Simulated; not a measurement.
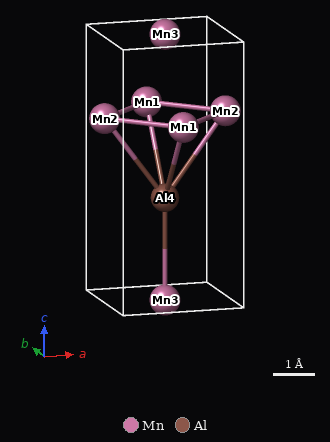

*The input geometry (ball-and-stick view of the cell of the calculation, seen slightly off an axis; atoms are numbered from 1 in the order of the input).*

## Band-structure calculation, with input and output: Mn3Al

- system: Mn3Al (P4mm, 4 atoms in the cell)
- method: DFT PBE, scalar-relativistic, plane waves, PAW, spin-polarised

The structure was made by a generator, so it may or may not be a known phase. Figures and captions count atoms from 1; the log counts them from 0 in places.

### The program's output
```
Warning: checkpoint.read: spin seed differs: saved b3462e94e172…, current b476953d6c77…; the loaded state replaces the seed-built initial guess (but the starting_ns of a DFT+U solve that opens without the state's occupation matrices), so the run may converge into the producing seed's basin, or, where the symmetry group that follows from this deck's starting moments and starting_ns does not hold the saved magnetisation, lose that magnetisation at its first build. Where atoms have moved since the state was saved, this difference can also decide whether moments are moved with them. A self-consistent run of this deck without the state starts from its starting moments and, under a DFT+U term, its starting_ns
scf.n_extra_bands = 10 over 24 filled bands (N_el = 48.0): the run solves 34 bands
Engine: dft, x86_64-unknown-linux-gnu
Pseudopotentials: kind: paw
Pseudopotential: Mn, paw, valence charge 15, recommended cutoff 420 eV (normal), Mn.paw
Pseudopotential: Al, paw, valence charge 3, recommended cutoff 420 eV (normal), Al.paw
Functional definition: PBE
  parameter kappa = 0.804
  parameter beta = 0.06672455060314922
  exchange = pbe_x(kappa = kappa, mu = beta*pi^2/3)
  correlation = pbe_c(beta = beta)
Crystal: 4 atoms, lattice volume = 65.348 Å³
Basis set: ecut = 420 eV, 1303 PW (Γ), exchange–correlation on 48×48×90 points (8 copies of the dense FFT grid, shifted against one another)
Bands: 34, of which v1, the nominal top of the filled ones, is band 24 counted from 1 (23 counted from 0)
Symmetry: 8 space group operations
Space group: P4mm (ITA 99), of the structure as read, at distance tolerance 4.0e-5 Å
Magnetic group: BNS 99.163 (UNI 823), of the structure as read, at distance tolerance 4.0e-5 Å
k-points: 180 of 1568 (time reversal used)
Non-local potential: Mn, projectors of the file, l = 0: 3, l = 1: 2, l = 2: 3, l = 3: 1
Non-local potential: Al, projectors of the file, l = 0: 2, l = 1: 2, l = 2: 1
PAW form: soft (Blöchl's): semilocal exchange-correlation on the pseudo side does not see the compensation charge
PAW one-centre angular grid: Mn, 590 points (default); XC on 64 Gauss nodes
PAW one-centre angular grid: Al, 110 points (default); XC on 64 Gauss nodes
Initial density: read from a saved state, or passed on in memory by an earlier SCF of this step, an earlier step, the calling program or the single point that the run made first
Starting moments: Σ|m| = 3.91 μB on 1 of 4 sites; this step starts from the density that it was given
Initial wavefunctions: pseudopotential atomic-orbital guess
Functional: x = pbe(κ = 0.804, μ = 0.2195149727645171), c = pbe(β = 0.06672455060314922)
iter 1 solved again at ethr=8.73e-8 eV; its pass at ethr=3.10e-3 eV (dr2=4.19e-5 eV) is discarded
SCF iter   1: F=—  HF=-12231.391584 eV  |F-HF|=—  |Δ(HF+E_count)|=         —  Δρ=6.53e-7 (↑3.28e-7 ↓6.53e-7)  dr2=2.98e-10  dr2_m=8.86e-11  M=3.865 μB ∫|m|=4.306 μB  β_m=0.30  ethr=8.73e-8  ⟨swp⟩=3.6  Hψ=77189  notcnv=0
eigensolver tolerance schedule: the retry pair's looser diagonalisation over-reported the residual by 140437.72 of it (diagonalisation noise at an unbounded share of the residual, at the tolerance the schedule requests for it); recorded, not acted on — ethr = c·dr2/N_el stays at c = 1.0e-1
preconditioner: auto → Kerker (q_TF=auto, 2.592 Å⁻¹)  [metal: Δε(μ)=0.003 eV  Ē_g=5.116 eV  σ=0.100 eV  W_gap=0.02  n_scr=16 (ndim 8)  ℏωp=22.5 eV  f_vac=0.002  D(μ)=3.80/eV (n_scr^D=38)]
spin=Collinear: Kerker preconditioning applied to the charge; magnetization (m = ρ↑ − ρ↓) channel mixes plain (no charge-response kernel on spin).
SCF iter   2: F=-12231.391583 eV  HF=-12231.391583 eV  |F-HF|=7.99e-10  |Δ(HF+E_count)|=   1.03e-7  Δρ=5.38e-7 (↑3.56e-7 ↓5.38e-7)  dr2=8.13e-10  dr2_m=8.62e-12  M=3.865 μB ∫|m|=4.306 μB  ethr=1.00e-12  ⟨swp⟩=10.3  Hψ=74725  notcnv=0
SCF 1 converged in 2 iterations: F = -12231.391583 eV  dr2 = 8.13e-10
  greatest PAW one-centre occupation: 1.002 electrons in one spin orbital (limit 2), on the Mn atom at site 2 (counted from 0), in its partial waves of l = 1
NSCF: frozen V_eff on 129 k-points
NSCF: frozen V_eff on 270 k-points
SCF converged after 2 iterations
Magnetization: 3.8655 μB (25.9327 up, 22.0673 down)
Absolute magnetization: 4.3812 μB (∫|ρ↑−ρ↓|, with the PAW one-centre terms)
Spin contamination: 0.4007 ħ² per cell (⟨S²⟩ above its minimum at these occupations)
Per-site moments (μB) at R_I (Å): [(0.027648393674654468, 0.9095648341720513), (0.027648393674654822, 0.9095648341720513), (3.559004172206408, 1.0563515563815684), (-0.006773642780998647, 1.0678683977639623)]
Free energy (F): -12231.391583 eV
Harris-Foulkes:  -12231.391583 eV  (|F-HF|=7.99e-10)
Internal energy: -12231.372587 eV  (E = F + TS)
E sigma→0 (E₀):  -12231.382085 eV
Entropy (-TS):   -0.018997 eV (-4.749 meV/atom)
Fermi energy:    11.322168 eV
--- Per-component energies (eV) ---
  E_band       = -860.653960
  E_kinetic    = 941.887724
  E_local      = -9835.465076  (includes V_loc(G=0)·N_el)
  E_nonlocal   = 736.888712
  E_hartree    = 4331.572079
  E_xc         = -380.771900
  E_vxc        = -465.528490  (∫ρ·V_xc dr)
  E_paw        = -4368.237176  (= ΣΔE_a)
  E_vpaw       = -901.582818  (= ΣTr[D̂ρ^β])
  E_aug_tail   = -0.000029  (compensation charges beyond the density's cutoff)
  E_ewald      = -3657.246921
  E_smearing   = -0.018997  (= −TS)
  E_closure    = 0.000000  (closes the sum)
  Σ components = -12231.391583   (vs F -12231.391583, Δ=0.00e0)
--- Forces (eV/Å), atoms counted from 1 ---
  atom   1  Mn     0.00000000     0.00000000     0.00057849
  atom   2  Mn     0.00000000     0.00000000     0.00057849
  atom   3  Mn    -0.00000000     0.00000000     0.00028940
  atom   4  Al     0.00000000     0.00000000    -0.00144174
  max |Σ_I F_I| component: 4.65e-6 eV/Å
--- Stress (GPa, compression-positive) ---
        0.001579       0.000000       0.000000
        0.000000       0.001579       0.000000
       -0.000000       0.000000      -0.002602
  P = ⅓ Tr σ = 0.0002 GPa (0.002 kbar)
--- Band table (eV; the first three rows and the last of 360) ---
  k-point 0 ↑: bands = ["-69.7681", "-68.1790", "-67.8040", "-38.5106", "-38.5106", "-38.5003", "-37.3524", "-37.3524", "-36.7268", "-36.4601", "-36.3653", "-36.3653", "2.9512", "5.9252", "6.2722", "6.8740", "7.4481", "8.1633", "8.3730", "8.4223", "8.4223", "9.5179", "9.7209", "10.0977", "10.0977", "11.9444", "12.2771", "12.2771", "13.1849", "14.6481", "16.6870", "17.5875", "17.5875", "19.0487"]
  k-point 1 ↑: bands = ["-69.7681", "-68.1790", "-67.8040", "-38.5106", "-38.5106", "-38.5003", "-37.3524", "-37.3524", "-36.7268", "-36.4601", "-36.3653", "-36.3653", "2.9912", "5.7421", "6.1662", "7.0569", "7.4481", "8.1645", "8.4253", "8.4253", "8.4760", "9.5179", "9.7916", "10.0910", "10.0910", "11.9406", "12.2767", "12.2767", "13.1849", "14.6481", "16.2426", "17.6535", "17.6535", "19.0505"]
  k-point 2 ↑: bands = ["-69.7681", "-68.1790", "-67.8040", "-38.5106", "-38.5106", "-38.5003", "-37.3524", "-37.3524", "-36.7268", "-36.4601", "-36.3653", "-36.3653", "3.1006", "5.3150", "6.1258", "7.2489", "7.4481", "8.1673", "8.4327", "8.4327", "8.6949", "9.5178", "10.0345", "10.0747", "10.0747", "11.9313", "12.2757", "12.2757", "13.1848", "14.6481", "15.3593", "17.8350", "17.8350", "19.0550"]
  k-point 179 ↓: bands = ["-67.9416", "-67.9416", "-65.8639", "-37.5111", "-37.4078", "-36.6023", "-36.6023", "-36.2370", "-36.1490", "-34.7705", "-34.6550", "-34.6550", "6.7552", "7.9120", "8.0615", "8.0615", "9.4401", "9.4401", "10.0134", "11.0482", "11.2205", "11.3346", "11.3346", "11.9082", "11.9082", "12.2859", "12.2859", "12.3404", "12.7958", "13.0932", "13.5940", "15.0228", "16.5495", "16.5495"]
--- Löwdin populations: 4 sites ---
  site symbol       q [e]    m [muB]
     0     Mn     14.8682    -0.0040
     1     Mn     14.8682    -0.0040
     2     Mn     14.4240     3.9091
     3     Al      3.4032    -0.0358
  spilling = 0.009093 (of n_electrons = 48.000000)
--- Bader charges: 4 sites ---
  site symbol  charge [e]  shift [e]    m [muB]
     0     Mn     -0.4432     0.0015     0.0180
     1     Mn     -0.4432     0.0015     0.0180
     2     Mn      0.2194     0.0029     3.8667
     3     Al      0.6670     0.0059    -0.0373
  estimated error of the sums over rays = 2.6e-4 e
```

### File bader_charges.tsv
```
# site	symbol	x_ang	y_ang	z_ang	partial_charge_e	electrons	volume_ang3	relative_density_drop	shared_charge_e	partial_wave_shift_e	spin_moment_mub
# quadrature_error_electrons = 2.6e-4
0	Mn	1.5592	0.0000	4.6590	-0.44317	25.44317	14.32	-	-0.44317	0.00149	0.01804
1	Mn	0.0000	1.5592	4.6590	-0.44317	25.44317	14.32	-	-0.44317	0.00149	0.01804
2	Mn	1.5592	1.5592	6.6905	0.21935	24.78065	18.98	-	0.21935	0.00288	3.86671
3	Al	1.5592	1.5592	2.5591	0.66699	12.33301	17.72	-	0.66699	0.00587	-0.03731
```

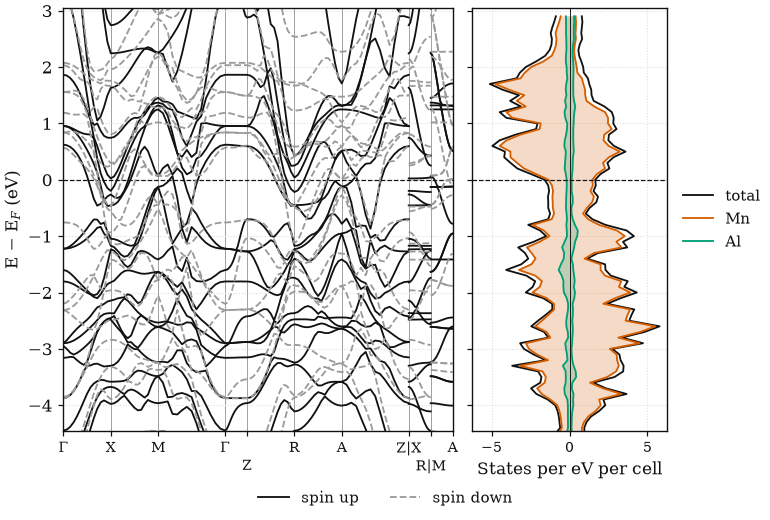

*Band structure along Γ–X–M–Γ–Z–R–A–Z|X–R|M–A and density of states (projected on Löwdin-orthogonalised atomic shells), with energies from the Fermi level.*

Bands cross the Fermi level: a metal at this level of theory.

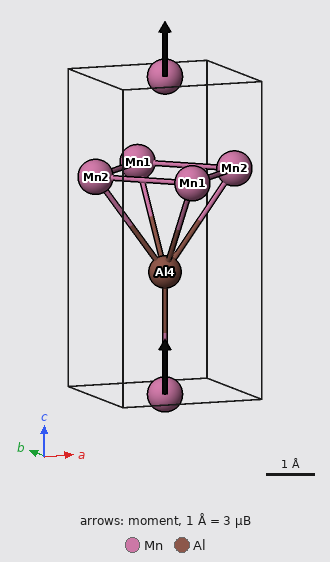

*Magnetic moments of the sites as black arrows (ball-and-stick view of the cell of the calculation, seen slightly off an axis; atoms are numbered from 1 in the order of the input); small moments hardly show. The run is collinear, so the axis drawn is arbitrary.*

Site moments: Mn3 (3.56 μB). They are counted near the atoms and needn't add up to the moment of the cell.

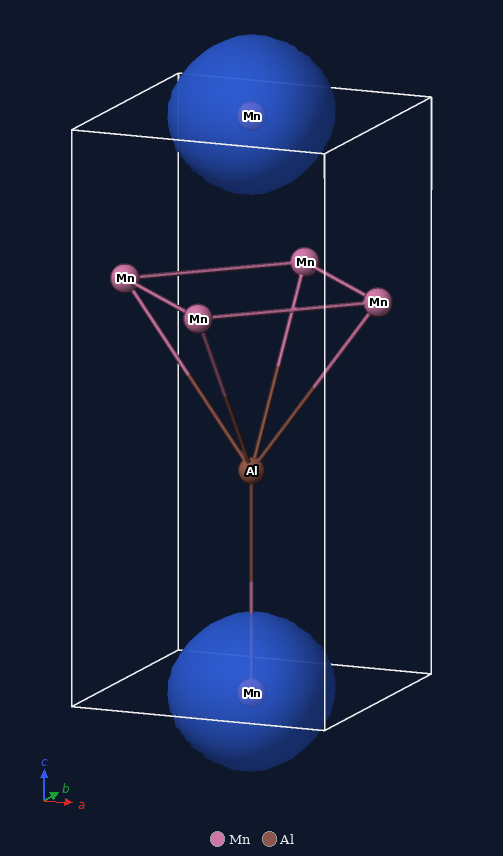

*Isosurface of the spin density at +0.2 e/Å³ (blue), seen slightly off an axis. Sticks mark near contacts. The outline is the cell set on symmetry axes.*

The cell of the calculation (4 atoms) carries 3.9 μB net. The fields are those of the smooth PAW valence density.

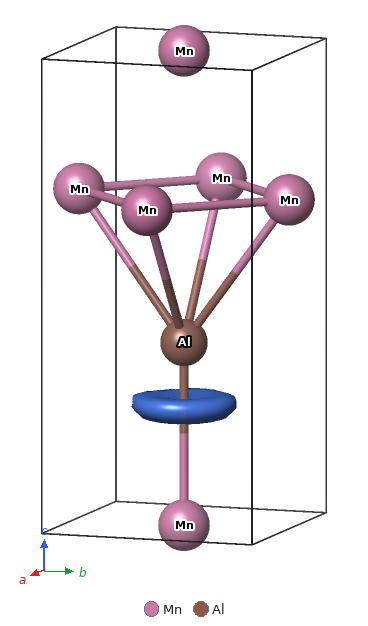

*Isosurface of the ELF at 0.8 (blue), seen slightly off an axis. Only the valence region is drawn (cores and ρ < 0.01 e/Å³ removed). Sticks mark near contacts. The outline is the cell set on symmetry axes.*

The ELF exceeds this value in one lobe of the valence shell of Al pointing towards Mn, counted in one cell of 4 atoms. Profiles from the grid: Mn–Mn (2.21 Å): the ELF is about 0.25 at the midpoint; no localised pair between them. Mn–Al (2.59 Å): the ELF is about 0.60 at the midpoint (no shared electron pair).

This output came from the following input.

### Input
```yaml
crystal:
  lattice:
    - [3.1183489075, 0.0, 0.0]
    - [0.0, 3.1183489075, 0.0]
    - [0.0, 0.0, 6.7201904397]
  atoms:
    - { symbol: Mn, position: [0.5, 0.0, 0.6932854234] }
    - { symbol: Mn, position: [0.0, 0.5, 0.6932854234] }
    - { symbol: Mn, position: [0.5, 0.5, 0.9955814652], spin: 3.91 }
    - { symbol: Al, position: [0.5, 0.5, 0.380804458] }
basis:
  ecutwfc: 420
kpoints:
  mp_grid: { grid: [14, 14, 8] }
  band_path:
    path:
      - [[0.0, 0.0, 0.0], [0.0, 0.5, 0.0], [0.5, 0.5, 0.0], [0.0, 0.0, 0.0], [0.0, 0.0, 0.5], [0.0, 0.5, 0.5], [0.5, 0.5, 0.5], [0.0, 0.0, 0.5]]
      - [[0.0, 0.5, 0.0], [0.0, 0.5, 0.5]]
      - [[0.5, 0.5, 0.0], [0.5, 0.5, 0.5]]
    npoints: 14
hamiltonian:
  xc: pbe
scf:
  occupations: { method: gaussian, width: 0.1 }
  n_extra_bands: 10
output:
  forces: true
  stress: true
  eigenvalues: true
  populations: true
  dos: { projected: true, de: 0.02, nscf_kmesh: { grid: [17, 17, 10] } }
  bader: true
  write_density: true
  write_potential: true
  elf: true
  volumetric_format: npy
magnetization:
  spin_polarized: true
checkpoint:
  read: start.run
  write: ck
  compress: false
  write_wavefunctions: false
  write_every: 100000
```

Command:
```bash
dft run input.yaml --threads 4 --pin off --max-ram 8192MiB --backend cpu --events-out ev --progress --plain --runs-dir out
```

### Key numbers

```csv
quantity,value
outcome,converged
space group (tolerance 0.01 Å),P4mm (99)
electrons treated,48
free energy,−12231.3916 eV
Fermi energy,11.322 eV
gap on the k-point mesh,none (metallic)
net moment of the cell,3.87 μB
integrated absolute moment,4.38 μB
pressure,0.00 GPa
largest force (length of the vector),0.001 eV/Å
hardware,"4 threads of Intel Xeon @ 2.90GHz (Ice Lake), 64 GiB of memory available, shared host"
wall time,70 s (CPU time 4 min)
peak memory,0.83 GiB
```

### Notes

Warnings of the run: the state was not tested for a lower one.
